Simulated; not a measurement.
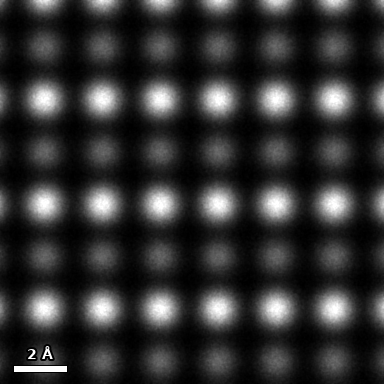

Z-contrast image of a crystal. Simulated incoherent Z contrast: every atom adds Z^1.6 spread by a probe of 1.08 Å full width; channelling and multiple scattering are left out. Shot noise was added.

Give the net of the columns and its spacings.

The pattern repeats on a rectangular net of 2.2 × 4.0 Å.

What is the plane group of the image?

p2mm: mirror lines in two perpendicular directions, with twofold points where they cross.

How many columns does the smallest repeating cell hold, and how many levels of brightness?

2 columns in the primitive cell of 9.0 Å², with 2 levels of brightness (about 100, 40 % of the brightest, counted from the darkest point).

The crystal is ThGe2 (P6/mmm, No. 191) seen along [210]. Structure used: the geometry relaxed at fixed volume with DFT PBE, scalar-relativistic, plane waves, PAW; the starting structure was generated, so it need not be a known form of this composition.

Time and hardware: a run of the PBE fixed-volume relaxation behind this (3 atoms in its input) took 13 s of wall time on 2 threads of Intel Xeon Platinum 8259CL (Skylake/Cascade Lake), with a peak memory of 0.49 GiB. The host was shared with other jobs. The program was a development build.
